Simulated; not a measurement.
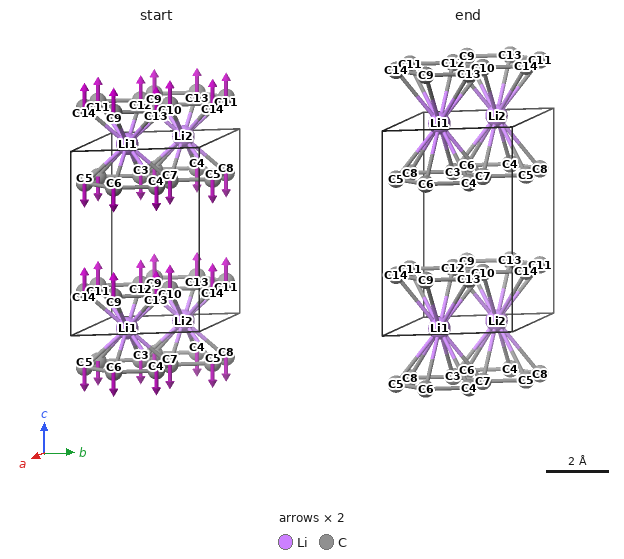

The structure of a crystal of LiC6 (a generated structure, set up in P6/mmm) (coarse preliminary run) before (left) and after (right) a relaxation, at one scale. The purple arrows give the displacements (the part carried along by the change of the cell is left out), 2 times their true length.

Style: ball-and-stick. Shown: the cell of the calculation, slightly off an axis.

All numbers below come from an electronic-structure code, DFT PBE+D3(BJ), scalar-relativistic, plane waves, PAW. Settings: plane-wave cutoff 420 eV; k-point mesh 6 × 6 × 4; occupations gaussian; smearing width 0.1 eV; no spin polarisation; cell and atoms relaxed; force threshold 0.04 eV/Å; at most 70 steps.

What changed between the two?

Answer. The largest moves relative to the cell, 0.41 Å, are those of 12 atoms (C3, C4, C5, C6 and others). C11 goes along +c. Li stays in place. Cell: a = b 4.254 → 4.318 Å (+1.5 %), c 6.051 → 6.731 Å (+11.2 %). Volume +14.6 %. Among the contacts that change: Li1–C10 1.884 → 2.295 Å, Li1–Li2 2.456 → 2.493 Å, C10–C12 1.418 → 1.440 Å. Among the angles between lasting bonds that change: Li1–C5–Li2 81.4° → 65.8°, Li1–C5–C7 138.8° → 128.8°, Li1–C5–C6 67.9° → 71.7°. The space group stays P6/mmm (No. 191). The energy falls by 5.669 eV per cell of the calculation in 8 accepted moves (11 points after the start). The largest force component goes from 2.4 to 0.012 eV/Å. The pressure goes from 38.19 to −0.02 GPa. At 3 points the geometry stayed and the basis and grid were re-selected for the new cell (energy shift of 87.8 meV per cell of the calculation at most each time).

The PBE+D3(BJ) cell relaxation behind this (14 atoms in its input) took 2.6 min (wall time) on one thread of Arm Neoverse N1, with a peak memory of 0.39 GiB. The command was `dft run input.yaml --threads 1 --pin off --max-ram 2560MiB --backend cpu --events-out ev --progress --plain --runs-dir out`. The host was shared, so the time is rough. The program was a development build.
